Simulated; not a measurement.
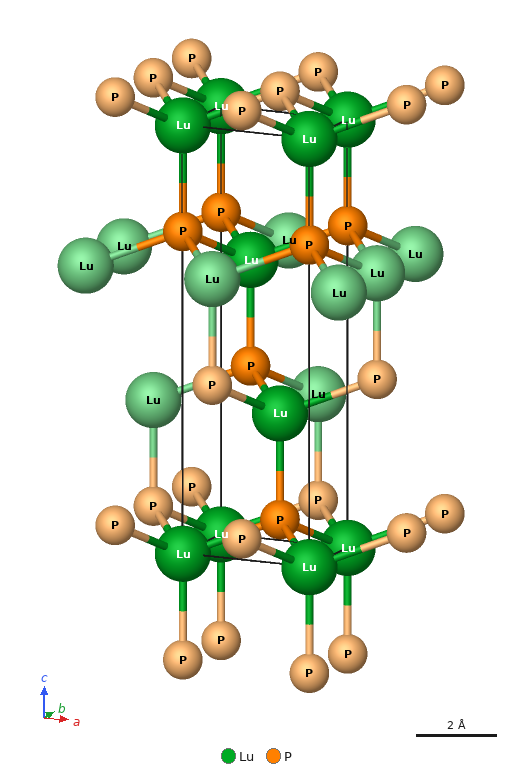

Structure drawing (ball-and-stick), viewed slightly off an axis. One conventional unit cell is framed, with atoms on its boundary repeated. The first bonded neighbours in the surrounding cells are also shown, in fainter colours.

LuP, space group R3m (No. 160), a = 4.340 Å, b = 4.340 Å, c = 10.845 Å, α = 90.00°, β = 90.00°, γ = 120.00°. Starting structure: a structure type filled with these elements by a generator (whether the compound takes this form wasn't checked). The cell was then strained or its atoms displaced on purpose. A calculation with the program used it as input.

This one geometry was computed with an electronic-structure code (DFT, plane waves, PAW) at three levels of theory: HSE06, PBE and r2SCAN. It was relaxed with r2SCAN and then strained.

Q: How does the band gap change with the level of theory?

A: PBE: a gap of 1.67 eV, direct; r2SCAN: a gap of 1.97 eV, direct; HSE06: a gap of 2.42 eV, direct.

Q: Collect the results in a table.

A:
| level | cutoff (eV) | k-mesh of the run's cell | gap (eV) | pressure (GPa) |
| --- | --- | --- | --- | --- |
| HSE06 | 420 | 6×6×6 | 2.42 | -0.3 |
| PBE | 420 | 8×8×8 | 1.67 | -0.5 |
| r2SCAN | 500 | 8×8×8 | 1.97 | -1.2 |

Gaps are taken on the k-mesh or band path of each run.

Wall time of the runs with 2 atoms in the input: PBE single point, 3 s; r2SCAN single point, 7.8 s; HSE06 single point, 58 s. They ran on 4 threads (processor not recorded). Each time covers all that its run computed. The program was a development build.
